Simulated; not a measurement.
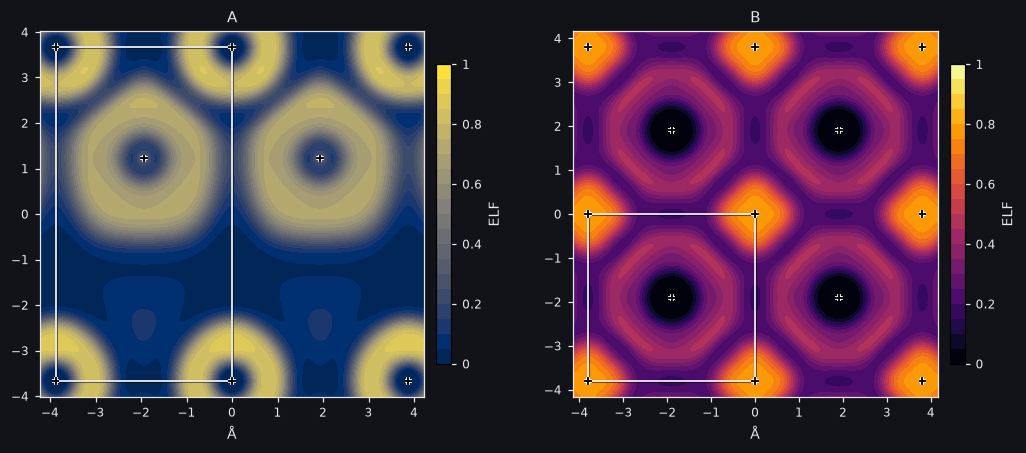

The electron localisation function of 2 systems, each on a plane through atoms (crosses mark nuclei in the plane).

Theory: DFT r2SCAN, scalar-relativistic, plane waves, PAW.

System 1: LaAs, the (110) plane of the conventional cell. Space group P-6m2; started from the WC prototype, which need not be the ambient phase.

System 2: SbRh, the (001) plane of the conventional cell. Space group I4mm; started from the rocksalt prototype, which need not be the ambient phase; changed on purpose from its base cell (atom 2 (Sb) moved 0.02 A along y); computed without spin polarisation.

```
Rh Sb
1.0
    -2.69268    0.00000   -2.69268
    -2.69268    0.00000    2.69268
     0.00000    5.38536    0.00000
Rh Sb
2 2
Direct
  0.50000 0.50000 0.00000
  0.00000 0.00000 0.50000
  0.00000 0.00000 0.00371
  0.50000 0.50000 0.50371
```

> Which map belongs to which system?

Panel A is system 1, LaAs: the plane holds La and As. La–As (3.12 Å): the ELF peaks at about 0.70 in the valence shell of As, 1.1 Å from its nucleus, and drops to about 0.20 between the two atoms. Panel B is system 2, SbRh: the plane holds Rh and Sb. Sb–Rh (2.69 Å): the ELF is about 0.40 at the midpoint.

Of two timed runs behind this (r2SCAN single point; inputs of 2 atoms), the shorter needed 28 s of wall time and the longer 40 s, on 2 threads of Arm Neoverse N1 or Arm Neoverse V2. Launch command: `dft run input.yaml --threads 2 --pin off --max-ram 2662MiB --backend cpu --events-out ev --progress --plain --runs-dir out`. The hosts were shared, and the program was a development build.
